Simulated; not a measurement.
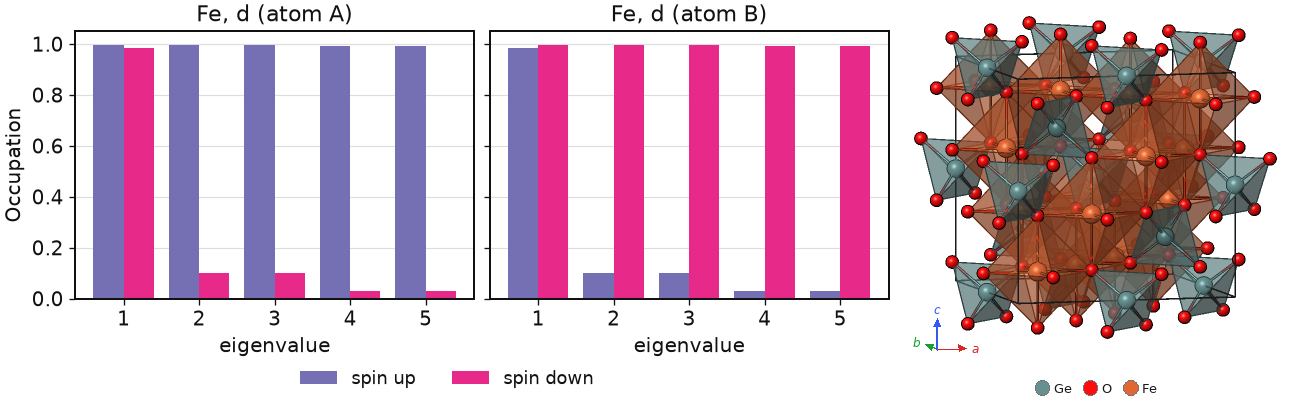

What does the plot show?

Eigenvalues of the local occupation matrix of the d shell, one panel for each unlike atom (Löwdin-orthogonalised atomic projectors). The structure is drawn too. System: Fe₂GeO₄, space group Fd-3m, 14 atoms in the cell. Level of theory: DFT with PBE, PAW plane waves, Ueff = 6.79 eV on Fe d, spin-polarised, 5×5×5 k mesh, 420 eV cutoff.

Counting eigenvalues over 0.6 as filled, Fe (atom A) has 6 filled d states (d⁶), 5 up and 1 down, high spin; the eigenvalues sum to 6.2; Fe (atom B) has 6 filled d states (d⁶), 1 up and 5 down, high spin; the eigenvalues sum to 6.2. The small eigenvalues come from mixing with neighbours' orbitals.

The structure was built from a prototype or by substitution, so it need not be a known phase. The atoms aren't at rest in this cell (largest force 1.3 eV/Å), so the relaxed material can differ. The cell is at 18 GPa in this functional.

Cost: the run behind this (14 atoms in its input) needed 2.7 min of wall time on 2 threads (processor not recorded). The program was a development build.
